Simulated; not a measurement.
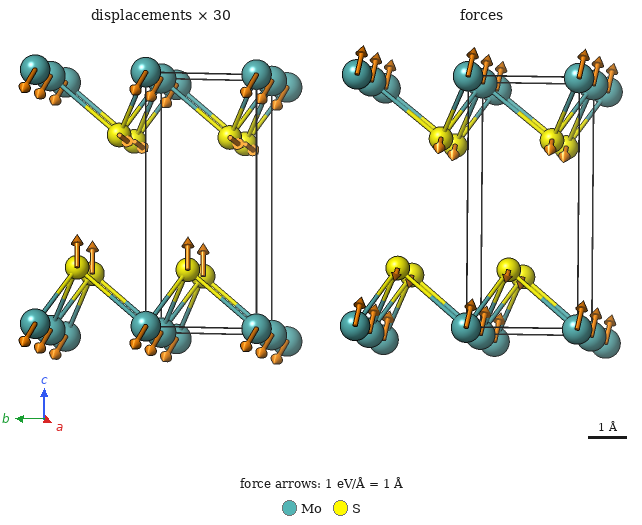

Left: a crystal of MoS$_{2}$ (built on the CdI2 type), with orange arrows for the displacements applied to it (without the part that the change of the cell carries along). Right: the displaced structure with the computed forces. Besides, the cell is strained by +1.5 % roughly along [3 3 −1], −1.2 % along [1 −2 −1], −1.7 % along [2 0 1] (volume −1.4 %). Style: ball-and-stick. Shown: the cell of the calculation, repeated 2 × 2 × 1 with one cell outlined, from a free direction.

Level of theory: DFT PBE, scalar-relativistic, plane waves, PAW. (plane-wave cutoff 420 eV; k-point mesh 12 × 12 × 6; occupations gaussian; smearing width 0.05 eV; collinear spin)

Question: How do the forces relate to the distortion?

Answer: Atoms are displaced by up to 0.04 Å (root mean square over those that move 0.03 Å) relative to the cell: Mo 0.04 Å along [−3 1 −1]. No relaxation follows. Some distances before and after: Mo–S 2.430 → 2.346 to 2.466 Å. The space group (tolerance 0.01 Å) goes from P-3m1 (No. 164) to P1 (No. 1). Energy change: +14.5 meV per atom. The pressure goes from 0.0 to 0.6 GPa. The principal stresses (compression positive) are 4.5 GPa along [3 −2 1], 0.2 GPa roughly along [0 2 1], −2.8 GPa roughly along [3 3 −1]. The largest force is 0.92 eV/Å, on the Mo atom, along [2 −1 2]. The forces mostly point back along the displacements (cosine −0.73). Both are metals.

Limits of the set-up: layers or molecules are held without a dispersion correction, so any spacing between them is unreliable.

Wall-clock times with 3 atoms in the input: PBE single point, 72 s; PBE cell relaxation, 1.7 min. They ran on 2 threads of Arm Neoverse V1. Launch command: `dft run input.yaml --threads 2 --pin off --max-ram 2662MiB --backend cpu --events-out ev --progress --plain --runs-dir out`. Each time covers all that its run computed. The hosts were shared, and the program was a development build.
